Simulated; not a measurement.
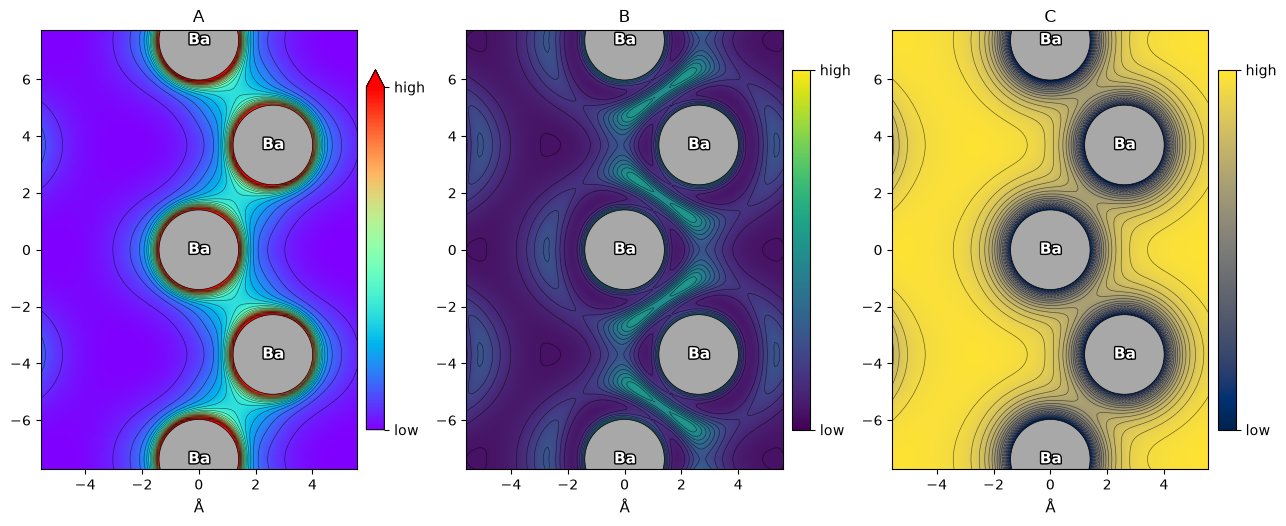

Ba: 3 fields on the (110) plane of the conventional cell, with unlabelled colour scales. Grey discs cover the atomic cores.

Space group Fd-3m; set up as Ba, diamond; a generated structure, not necessarily the stable one.

These are results of DFT, RPBE, plane waves (420 eV) with PAW, scalar-relativistic, not measurements.

```
Ba
1.0
    10.42939    0.00000    0.00000
     0.00000   10.42939    0.00000
     0.00000    0.00000   10.42939
Ba
8
Cartesian
  7.8220 2.6073 2.6073
  2.6073 7.8220 2.6073
  2.6073 2.6073 7.8220
  7.8220 7.8220 7.8220
  5.2147 0.0000 0.0000
  0.0000 5.2147 0.0000
  0.0000 0.0000 5.2147
  5.2147 5.2147 5.2147
```

> Match the panels to the quantities (electron localisation function, electrostatic potential energy of an electron and valence pseudo-density).

Panel A: valence pseudo-density. Panel B: electron localisation function. Panel C: electrostatic potential energy of an electron (low next to the atoms, rising into the space between them). From the grid: Ba–Ba (4.52 Å): the density is about 0.05 e/Å³ at the midpoint; the ELF is about 0.50 at the midpoint; no shared electron pair shows on this line.

Timing: the run behind this (2 atoms in its input) needed 6.6 s (wall time) on 2 threads of Arm Neoverse V1. The host was shared, so the time is rough. The program was a development build.
